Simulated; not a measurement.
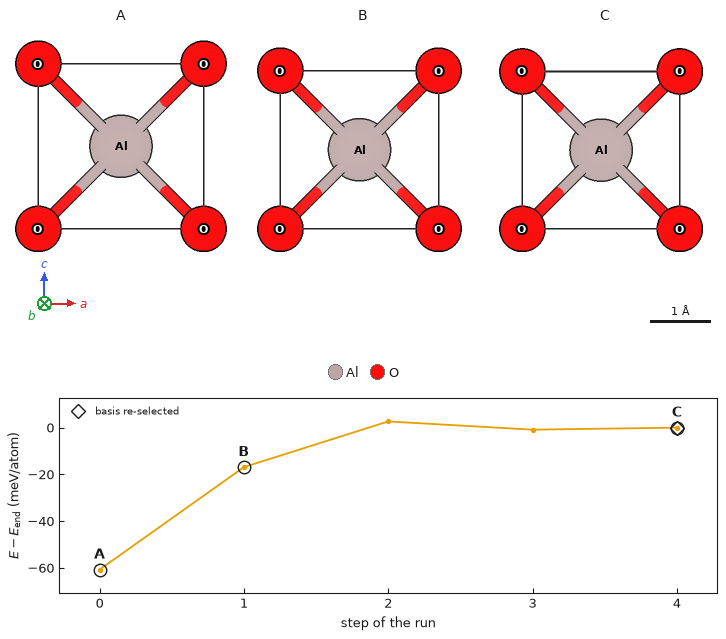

Frames of a relaxation of a crystal of AlO (a generated structure, set up in Pm-3m), marked on the history of the run. The picture is a ball-and-stick view of the cell of the calculation, seen along the b axis.

The run lets cell and atoms move.

Theory: Kohn-Sham DFT of a periodic cell, r2SCAN, built-in PAW.

Input file:
```yaml
crystal:
  lattice:
    - [2.76919, 0.0, 0.0]
    - [0.0, 2.76919, 0.0]
    - [0.0, 0.0, 2.76919]
  atoms:
    - { symbol: Al, position: [0.5, 0.5, 0.5] }
    - { symbol: O, position: [0.0, 0.0, 0.0] }
hamiltonian:
  xc: r2scan
  pseudopotentials: { kind: paw }
kpoints:
  mp_grid: { grid: [10, 10, 10] }
scf:
  occupations: { method: fermi_dirac, width: 0.05 }
output:
  forces: true
  stress: true
  eigenvalues: true
relax:
  f_tol: 0.01
  max_steps: 40
  cell: { stress_tol: 0.05, p_target: 20.0 }
```

Run as
```bash
dft run input.yaml --threads 2 --pin off --max-ram 5632MiB --backend cpu --events-out ev --progress --plain --runs-dir out
```

> What happens along the run?

After 3 accepted moves (4 points after the start) the energy has risen by 60.7 meV per atom. With the target pressure of 20 GPa, the enthalpy E + pV changes by −117 meV per atom. All forces vanish by symmetry, so only the cell relaxes. Pressure: −3.77 GPa at the start and 20.04 GPa at the end. The SCF was repeated once at an unchanged geometry on a basis and grid sized afresh for the cell, which shifted the energy by 0.9 meV per atom at most. The atoms keep their places relative to the cell (all moves are under 0.005 Å). The drawn cell changes as follows: a = b = c 2.769 → 2.639 Å (−4.7 %); the volume changes by −13.4 %. Among the contacts that change: Al–O 2.398 → 2.286 Å. The space group stays Pm-3m (No. 221). Energy changes below include the shifts from bases selected anew. From step 0 to 1: volume −12.1 %, energy +43.8 meV per atom. From step 1 to 4: volume −1.5 %, energy +16.9 meV per atom.

The r2SCAN cell relaxation behind this (2 atoms in its input) took 6.2 s on 2 threads of Arm Neoverse V1, with a peak memory of 0.34 GiB. The host was shared with other jobs. The program was a development build.
